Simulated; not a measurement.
Input

```
crystal:
  lattice:
    - [6.6256863399, 0.0, 0.0]
    - [-3.31284317, 5.7380126879, 0.0]
    - [0.0, 0.0, 3.9040154579]
  atoms:
    - { symbol: Ta, position: [0.3333333333, 0.6666666667, 0.5] }
    - { symbol: Ta, position: [0.6666666667, 0.3333333333, 0.5] }
    - { symbol: O, position: [0.3333333333, 0.6666666667, 0.0] }
    - { symbol: O, position: [0.0, 0.5, 0.5] }
    - { symbol: O, position: [0.5, 0.5, 0.5] }
    - { symbol: O, position: [0.5, 0.0, 0.5] }
    - { symbol: O, position: [0.6666666667, 0.3333333333, 0.0] }
basis:
  ecutwfc: 420
kpoints:
  mp_grid: { grid: [6, 6, 8] }
hamiltonian:
  xc: pbe
scf:
  occupations: { method: gaussian, width: 0.02 }
output:
  forces: true
  stress: true
  eigenvalues: true
  write_density: true
  write_potential: true
  elf: true
  volumetric_format: npy
relax:
  adjacent_minimum: "off"
  f_tol: 0.01
  max_steps: 80
  cell: { stress_tol: 0.05 }
```

Launched as:

```sh
dft run input.yaml --threads 1 --pin off --max-ram 2560MiB --backend cpu --events-out ev --progress --plain --runs-dir out
```

Below, planes, directions and counts refer to the conventional cell (a = 6.62 Å, b = 6.62 Å, c = 3.90 Å, α = 90.00°, β = 90.00°, γ = 120.00°).

The fields are those of the relaxed geometry.

Space group P6/mmm; a structure generated by program, which may or may not match a known phase.

Computed with DFT PBE, scalar-relativistic, plane waves, PAW.

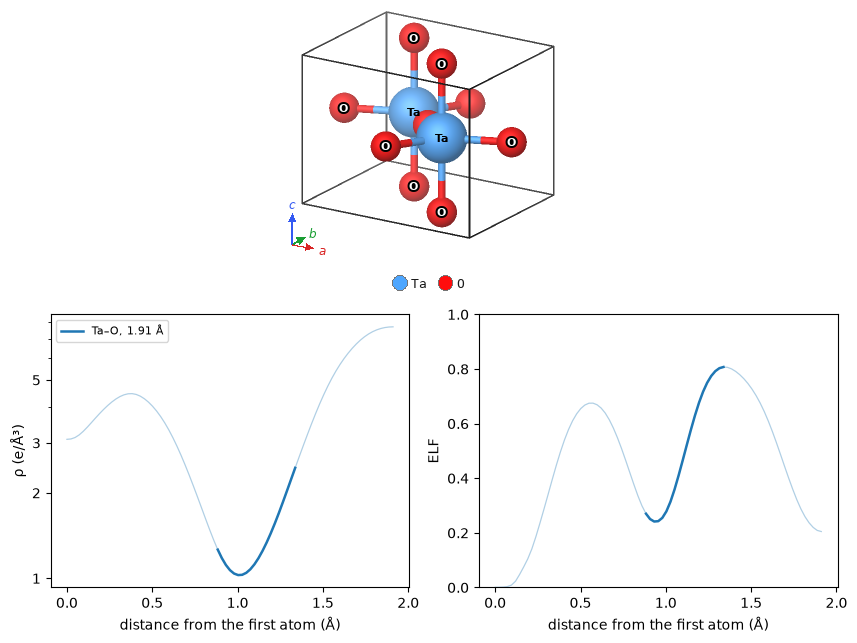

Ta₂O₅. Valence electron density and ELF along straight lines between neighbouring atoms. Thin, pale parts lie inside the atomic spheres. The structure is drawn too.

Core electrons are frozen (PAW), and the valence fields are smoothed inside the atomic spheres.

What can be read from the curves?

Ta–O (1.91 Å): the density is about 1.1 e/Å³ at the midpoint; the ELF peaks at about 0.80 in the valence shell of O, 0.6 Å from its nucleus, and drops to about 0.25 between the two atoms: no localised pair shows between them.

Timing: the PBE cell relaxation behind this (7 atoms in its input) took 53 s of wall time on one thread of Arm Neoverse V1, with a peak memory of 0.45 GiB. The host was shared, so the time is rough. The program was a development build.
